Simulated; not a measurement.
**KYbS$_{2}$: single-point calculation (part 3 of 4)**

KYbS$_{2}$ (R-3m, 16 atoms in the cell); DFT, PBEsol, plane waves, PAW, Ueff = 3 eV on Yb f, spin-polarised; cutoff 420 eV, 3×3×3 k-mesh, Methfessel–Paxton smearing of 2 eV, collinear spins. The structure was built on a prototype by a generator; it need not be a known phase. Some settings of this run were made unusual or wrong on purpose.

Geometry of the input (Å; fractional positions):
```
3.9842  6.9009  0.0000
7.9685  0.0000  0.0000
3.9842  2.3003  -7.1690
K  0.5000  0.5000  0.5000
K  0.5000  0.0000  0.5000
K  -0.0000  0.5000  0.5000
K  -0.0000  0.0000  0.5000
Yb 0.0000  0.0000  0.0000
Yb 0.0000  0.5000  0.0000
Yb 0.5000  0.0000  -0.0000
Yb 0.5000  0.5000  -0.0000
S  0.2669  0.2669  0.1993
S  0.2669  0.7669  0.1993
S  0.7669  0.2669  0.1993
S  0.7669  0.7669  0.1993
S  0.7331  0.7331  0.8007
S  0.7331  0.2331  0.8007
S  0.2331  0.7331  0.8007
S  0.2331  0.2331  0.8007
```

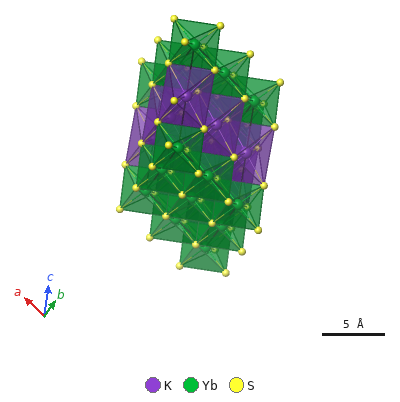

Fig. 1: The structure as given in the input (polyhedral view of the cell of the calculation, seen at an oblique angle; polyhedra are completed across the faces of the cell).

Log, continued
```
  k-point 1 ↑: bands = ["-44.0112", "-44.0070", "-44.0070", "-44.0070", "-22.1281", "-22.1018", "-22.1018", "-22.1018", "-16.2687", "-16.2687", "-16.2687", "-16.2167", "-16.1729", "-16.1729", "-16.1729", "-16.1246", "-16.1246", "-16.1246", "-16.0869", "-16.0869", "-6.0362", "-6.0362", "-6.0362", "-6.0265", "-5.6966", "-5.6966", "-5.6966", "-5.6873", "-5.6873", "-5.6873", "-5.6295", "-5.6295", "-4.6498", "-4.1355", "-4.1355", "-4.1355", "-3.9289", "-3.9013", "-3.9013", "-3.9013", "3.4716", "3.4716", "3.4716", "3.8954", "4.4325", "4.4325", "4.4325", "4.5031", "4.6052", "4.6052", "4.6116", "4.6116", "4.6116", "4.6298", "4.6298", "4.6298", "4.7752", "4.7752", "4.7752", "4.7893", "4.7893", "4.7893", "4.7954", "4.8211", "4.8211", "4.8211", "4.8255", "4.8255", "4.8321", "4.8321", "4.8321", "4.8481", "4.8481", "4.8481", "4.8525", "5.1783", "5.1783", "5.3204", "5.3204", "5.3204", "5.3708", "5.3708", "5.3708", "5.8420", "5.8420", "5.8420", "6.0573", "6.0573", "6.0573", "6.0631", "6.8131", "6.8131", "9.8419", "9.8419", "9.8419", "10.9428", "11.1997", "11.1997", "11.3291", "11.7825", "11.7825", "11.7825", "12.1895", "12.4856", "12.4856", "12.4856", "13.3907", "13.3907", "13.3907", "13.4689"]
  k-point 2 ↑: bands = ["-44.0102", "-44.0081", "-44.0070", "-44.0070", "-22.1215", "-22.1084", "-22.1018", "-22.1018", "-16.2444", "-16.2444", "-16.2250", "-16.2063", "-16.1834", "-16.1739", "-16.1739", "-16.1487", "-16.1487", "-16.1331", "-16.1152", "-16.0964", "-5.9739", "-5.9739", "-5.9494", "-5.8922", "-5.7607", "-5.7607", "-5.7600", "-5.7492", "-5.6896", "-5.6896", "-5.6799", "-5.6464", "-4.6580", "-4.1748", "-4.1322", "-4.1322", "-4.0122", "-3.9021", "-3.9021", "-3.8203", "3.6580", "3.6580", "3.7885", "3.8613", "4.4185", "4.4185", "4.4666", "4.5193", "4.5984", "4.6014", "4.6225", "4.6274", "4.6274", "4.6391", "4.6530", "4.6530", "4.6980", "4.7213", "4.7213", "4.7583", "4.7692", "4.7732", "4.7732", "4.7818", "4.8033", "4.8033", "4.8160", "4.8160", "4.8178", "4.8246", "4.8250", "4.8278", "4.8322", "4.8322", "4.8900", "4.9249", "5.2211", "5.2211", "5.2761", "5.3000", "5.4191", "5.4442", "5.4442", "5.6423", "5.6423", "5.9348", "6.0208", "6.0208", "6.1420", "6.1448", "6.5561", "6.5621", "9.9175", "10.1518", "10.1518", "10.6492", "11.2530", "11.6121", "11.6121", "11.6509", "11.7588", "11.9138", "12.2908", "12.6252", "12.6252", "12.6259", "12.7200", "13.0361", "13.1856", "13.3842"]
  k-point 5 ↓: bands = ["-43.6335", "-43.6335", "-43.6335", "-43.6313", "-22.1116", "-22.1116", "-22.1116", "-22.0984", "-15.9538", "-15.9537", "-15.9364", "-15.9364", "-15.9364", "-15.9353", "-15.9353", "-15.9353", "-15.9134", "-15.8588", "-15.8588", "-15.8588", "-5.8943", "-5.8937", "-5.8815", "-5.8729", "-5.8729", "-5.8188", "-5.8188", "-5.7987", "-5.6864", "-5.6864", "-5.6860", "-5.6623", "-4.3293", "-4.2611", "-4.2611", "-3.9683", "-3.9683", "-3.9673", "-3.9672", "-3.9142", "4.0194", "4.1026", "4.1026", "4.1169", "4.3582", "4.3582", "4.3705", "4.5732", "4.6340", "4.7629", "5.0774", "5.0774", "5.1601", "5.1666", "5.1666", "5.3061", "5.3339", "5.3742", "5.4759", "5.4759", "5.4781", "5.6395", "5.6395", "5.6450", "5.8324", "5.8324", "5.8347", "5.8347", "5.8718", "5.8718", "5.8731", "5.8869", "5.8869", "5.8882", "5.9059", "5.9253", "5.9305", "5.9329", "5.9453", "5.9453", "6.0123", "6.0172", "6.1070", "6.1319", "6.1319", "6.1415", "6.3209", "6.3227", "6.3227", "6.6386", "6.6386", "6.6411", "10.6828", "10.6828", "10.9433", "10.9433", "11.0705", "11.2580", "11.3149", "11.9075", "12.0550", "12.1743", "12.2680", "12.2680", "12.4325", "12.7506", "12.8767", "12.8767", "13.1321", "13.1426"]
Of that result alone: this state was not tested for a lower state beside it, because cold or Methfessel-Paxton smearing, or corrected tetrahedra, fill the levels in a way that the test cannot read (fill_not_monotonic; see scf.lower_state_search)
Bands: 153, of which v1, the nominal top of the filled ones, is band 90 counted from 1 (89 counted from 0)
Initial density: handed on by an earlier stage of this run
Starting moments: Σ|m| = 2.92 μB on 4 of 16 sites; this step starts from the density that it was given
iter 1 solved again at ethr=2.94e-7 eV; its pass at ethr=3.10e-3 eV (dr2=5.30e-4 eV) is discarded
SCF iter   1: F=—  HF=-67870.751701 eV  |F-HF|=—  |Δ(HF+E_count)|=         —  Δρ=3.01e-6 (↑9.87e-7 ↓3.01e-6)  dr2=3.84e-8  dr2_m=6.30e-9  M=3.644 μB ∫|m|=3.664 μB  β_m=0.30  ethr=2.94e-7  ⟨swp⟩=4.8  Hψ=14567  notcnv=0
eigensolver tolerance schedule: the retry pair's looser diagonalisation over-reported the residual by 13775.74 of it (diagonalisation noise at an unbounded share of the residual, at the tolerance the schedule requests for it); recorded, not acted on — ethr = c·dr2/N_el stays at c = 1.0e-1
preconditioner: auto → Kerker (q_TF=auto, 2.394 Å⁻¹)  [metal: Δε(μ)=0.079 eV  Ē_g=14.819 eV  σ=2.000 eV  W_gap=0.03  n_scr=88 (ndim 8)  ℏωp=24.0 eV  f_vac=0.055  D(μ)=12.26/eV (n_scr^D=88)]
spin=Collinear: Kerker preconditioning applied to the charge; magnetization (m = ρ↑ − ρ↓) channel mixes plain (no charge-response kernel on spin).
SCF iter   2: F=—  HF=-67870.751758 eV  |F-HF|=—  |Δ(HF+E_count)|=   5.71e-5  S|Δr|=    0.00e0  Δρ=7.33e-6 (↑2.02e-6 ↓7.33e-6)  dr2=3.97e-7  dr2_m=2.87e-8  M=3.644 μB ∫|m|=3.664 μB  β_m=0.30  ethr=2.14e-11  ⟨swp⟩=10.4  Hψ=10520  notcnv=0
SCF iter   3: F=-67870.751758 eV  HF=-67870.751758 eV  |F-HF|=2.15e-8  |Δ(HF+E_count)|=   1.46e-8  S|Δr|=    0.00e0  Δρ=1.66e-6 (↑5.37e-7 ↓1.66e-6)  dr2=1.11e-8  dr2_m=2.98e-9  M=3.644 μB ∫|m|=3.664 μB  ethr=2.14e-11  ⟨swp⟩=2.4  Hψ=5224  notcnv=0
SCF 2 converged in 3 iterations: F = -67870.751758 eV  dr2 = 1.11e-8
```

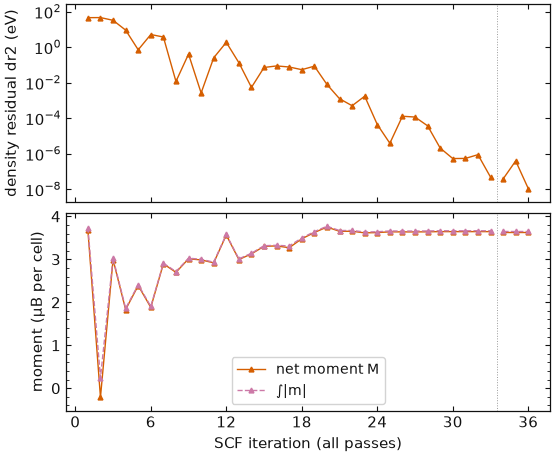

Fig. 2: Convergence of the self-consistent field: density residual dr2 and magnetic moment against the SCF iteration. The dotted line parts a first SCF on fewer bands from the closing SCF on all bands, which starts from the first one's density. The passes take 33 and 3 iterations. The net moment goes from 3.7 to 3.6 μB per cell, with excursions between −0.2 and 3.8 on the way.

```
this state was not tested for a lower state beside it, because cold or Methfessel-Paxton smearing, or corrected tetrahedra, fill the levels in a way that the test cannot read (fill_not_monotonic; see scf.lower_state_search)
SCF converged after 36 iterations (33 of them on 110 bands)
Magnetization: 3.6441 μB (91.8221 up, 88.1779 down)
Absolute magnetization: 3.6636 μB (∫|ρ↑−ρ↓|, with the PAW one-centre terms)
Spin contamination: 0.0601 ħ² per cell (⟨S²⟩ above its minimum at these occupations)
Per-site moments (μB) at R_I (Å): [(0.00021731288988654894, 1.3004296946944642), (0.00021731288988652427, 1.3004296946944645), (0.00021731288988655596, 1.3004296946944642), (0.00021731288988655585, 1.3004296946944642), (0.9044632919621917, 1.1170109078773671), (0.9044632919621914, 1.1170109078773671), (0.9044632919621914, 1.1170109078773671), (0.9044632919621914, 1.1170109078773671), (0.0015360330617511092, 1.1170109078773673), (0.0015360330617510815, 1.1170109078773671), (0.001536033061751066, 1.1170109078773671), (0.001536033061751101, 1.1170109078773671), (0.0015360330617511387, 1.1170109078773676), (0.0015360330617511279, 1.1170109078773676), (0.0015360330617511383, 1.1170109078773671), (0.001536033061751172, 1.1170109078773671)]
Free energy (F): -67870.751758 eV
Harris-Foulkes:  -67870.751758 eV  (|F-HF|=2.15e-8)
Internal energy: -67874.169952 eV  (E = F + TS)
E sigma→0 (E₀):  -67871.606307 eV
Entropy (-TS):   3.418193 eV (213.637 meV/atom)
Fermi energy:    7.060736 eV
--- Per-component energies (eV) ---
  E_band       = -599.166159
  E_kinetic    = 3332.210241
  E_local      = -33485.276364  (includes V_loc(G=0)·N_el)
  E_nonlocal   = 2410.206201
  E_hartree    = 14516.036142
  E_xc         = -1975.734919
  E_vxc        = -2197.015973  (∫ρ·V_xc dr)
  E_hubbard    = 2.685622  (on-site DFT+U / exact-exchange correction)
  E_vhub       = -75.458711  (the Hubbard potential's part of the band-sum identity)
  E_paw        = -36616.257560  (= ΣΔE_a)
  E_vpaw       = 384.108608  (= ΣTr[D̂ρ^β])
  E_aug_tail   = 0.000010  (compensation charges beyond the density's cutoff)
  E_ewald      = -16063.483236
  E_core_change = 5.443911  (= ΣΔE_core)
  E_smearing   = 3.418193  (= −TS)
  E_closure    = -0.000000  (closes the sum)
  Σ components = -67870.751758   (vs F -67870.751758, Δ=0.00e0)
--- Forces (eV/Å), atoms counted from 1 ---
  atom   1  K     -0.00000000     0.00000000    -0.00000000
  atom   2  K     -0.00000000    -0.00000000     0.00000000
  atom   3  K      0.00000000     0.00000000     0.00000000
  atom   4  K     -0.00000000     0.00000000     0.00000000
  atom   5  Yb    -0.00000000     0.00000000     0.00000000
  atom   6  Yb     0.00000000     0.00000000     0.00000000
  atom   7  Yb     0.00000000     0.00000000     0.00000000
  atom   8  Yb    -0.00000000    -0.00000000     0.00000000
  atom   9  S      0.00000000     0.00000000    -0.02845781
  atom  10  S      0.00000000     0.00000000    -0.02845781
  atom  11  S      0.00000000     0.00000000    -0.02845781
  atom  12  S      0.00000000     0.00000000    -0.02845781
  atom  13  S     -0.00000000    -0.00000000     0.02845781
  atom  14  S     -0.00000000    -0.00000000     0.02845781
  atom  15  S     -0.00000000    -0.00000000     0.02845781
  atom  16  S     -0.00000000    -0.00000000     0.02845781
  max |Σ_I F_I| component: 1.21e-17 eV/Å
--- Stress (GPa, compression-positive) ---
        0.081410      -0.000000      -0.000000
       -0.000000       0.081410      -0.000000
       -0.000000      -0.000000       0.229570
  P = ⅓ Tr σ = 0.1308 GPa (1.308 kbar)
--- Band table (eV; the first three rows and the last of 12) ---
  k-point 0 ↑: bands = ["-44.0112", "-44.0070", "-44.0070", "-44.0070", "-22.1280", "-22.1017", "-22.1017", "-22.1017", "-16.2688", "-16.2688", "-16.2688", "-16.2170", "-16.1730", "-16.1730", "-16.1730", "-16.1246", "-16.1246", "-16.1246", "-16.0869", "-16.0869", "-6.0247", "-6.0247", "-6.0247", "-5.9268", "-5.6964", "-5.6964", "-5.6964", "-5.6860", "-5.6860", "-5.6860", "-5.6294", "-5.6294", "-4.9504", "-4.2469", "-4.2469", "-4.2469", "-3.7963", "-3.7963", "-3.7963", "-3.7006", "3.3013", "3.3013", "3.3013", "3.5573", "4.5255", "4.5255", "4.5255", "4.5702", "4.6103", "4.6103", "4.6342", "4.6342", "4.6342", "4.6374", "4.6374", "4.6374", "4.7778", "4.7778", "4.7778", "4.7893", "4.7893", "4.7893", "4.7978", "4.8218", "4.8218", "4.8218", "4.8258", "4.8258", "4.8329", "4.8329", "4.8329", "4.8525", "4.8671", "4.8671", "4.8671", "5.1340", "5.1340", "5.2681", "5.2681", "5.2681", "5.3109", "5.3109", "5.3109", "6.1070", "6.1070", "6.1070", "6.1216", "6.1216", "6.1216", "6.6543", "6.9046", "6.9046", "9.3978", "9.3978", "9.3978", "10.4250", "11.0420", "11.1023", "11.1023", "12.0328", "12.0328", "12.0328", "12.2157", "12.2157", "12.2157", "12.4006", "12.9116", "12.9116", "13.2576", "13.2576", "13.2576", "13.5929", "13.5929", "13.5929", "13.9351", "13.9549", "13.9549", "13.9549", "14.1523", "14.1523", "14.1523", "14.9543", "14.9543", "14.9964", "14.9964", "14.9964", "15.2562", "15.2562", "15.2562", "16.0607", "16.0607", "16.1608", "16.1608", "16.1608", "16.5273", "16.5273", "16.5273", "16.5477", "16.5477", "16.5477", "16.8000", "16.8729", "16.8729", "16.8729", "17.0561", "17.0561", "17.1371", "17.1371", "17.1371", "17.2733", "17.2733", "17.2733", "17.7939"]
```
